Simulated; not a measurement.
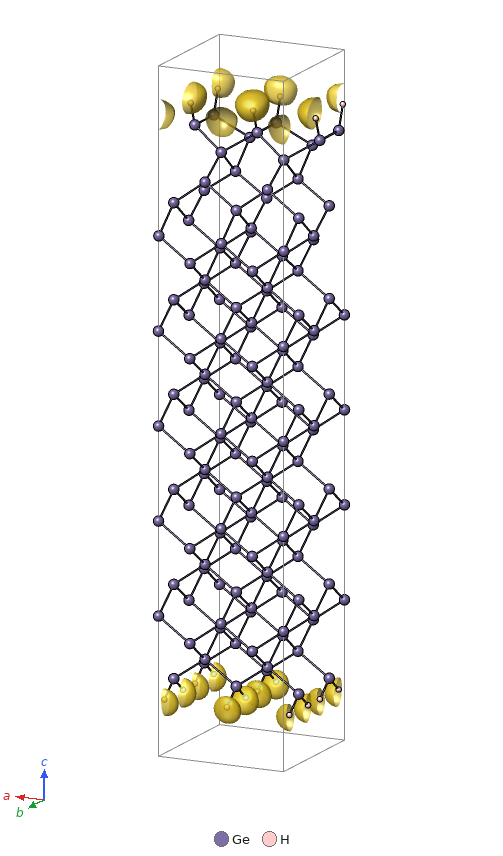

Figure 1: Ge₈H (slab). Isosurface of the ELF at 0.9 (yellow), seen at an oblique angle. Core shells and regions of very low density are left out. Sticks mark near contacts.

Relaxed with some atoms or directions held in place (force components of up to 0.7 eV/Å remain).

Method: DFT r2SCAN, scalar-relativistic, plane waves, PAW.

In a PAW calculation such maps are meaningful between the atoms, not at the nuclei.

Ge₈H (slab), 54 atoms, a = 4.01 Å, b = 8.02 Å, c = 49.80 Å, α = 90.00°, β = 90.00°, γ = 90.00°.

Q: Identify the bonds, lone pairs and shells in this picture.

A: At this value the surface marks out six regions around hydrogen nuclei, counted in one cell of 54 atoms. Counts are for one cell; the picture repeats the cell along the surface.

Values along some short contacts:
Ge–H (1.54 Å): the ELF climbs to about 1 towards the hydrogen. Ge–Ge (2.43 Å): the ELF peaks at about 0.80 between the atoms, as expected for a covalent bond.

Timing: the r2SCAN relaxation behind this (54 atoms in its input) took 20 min of wall time on 16 threads of Intel Xeon Platinum 8259CL (Skylake/Cascade Lake), with a peak memory of 22 GiB. The host was shared with other jobs. The program was a development build.
